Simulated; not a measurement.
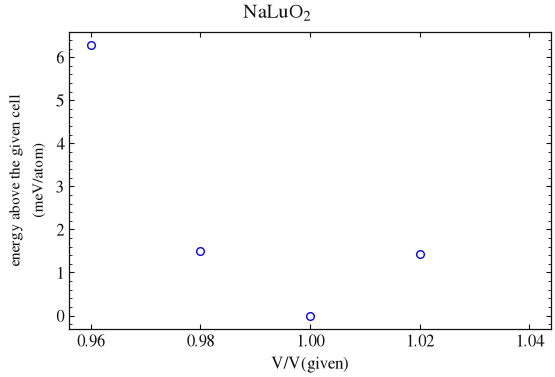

The figure shows the energy above the given cell against V/V(given) for NaLuO₂, space group R-3m (No. 166) (cell built by us, not taken from a database).

Structure:
```
CELL_PARAMETERS angstrom
1.65299 0.95435 5.49217
-1.65299 0.95435 5.49217
0.00000 -1.90871 5.49217
ATOMIC_POSITIONS crystal
Na 0.50000 0.50000 0.50000
Lu 0.00000 0.00000 0.00000
O 0.26329 0.26329 0.26329
O 0.73671 0.73671 0.73671
```

Computed with an electronic-structure code: plane-wave density functional theory, PAW datasets, Gaussian smearing 0.05 eV: equation of state, the given cell scaled in volume with shape and atoms relaxed at each volume (as far as symmetry leaves them free); third-order Birch-Murnaghan fit. Level: PBEsol, no spin polarisation.

PAW set soft_2; wave cutoff 420 eV; k mesh 12×12×12.

V(given) is 13.00 Å³/atom.

The point at V/V(given) 1.04 is left out of the plot. What does the calculation give there?

```tsv
V/V(given)	energy above the given cell (meV/atom)
1.04	5.49
```

Wall-clock times with 4 atoms in the input, where recorded: PBEsol fixed-volume relaxation (4 runs), 19 to 21 s each; PBEsol single point, 21 s. They ran on 4 threads (processor not recorded). Each time covers all that its run computed. The program was a development build.
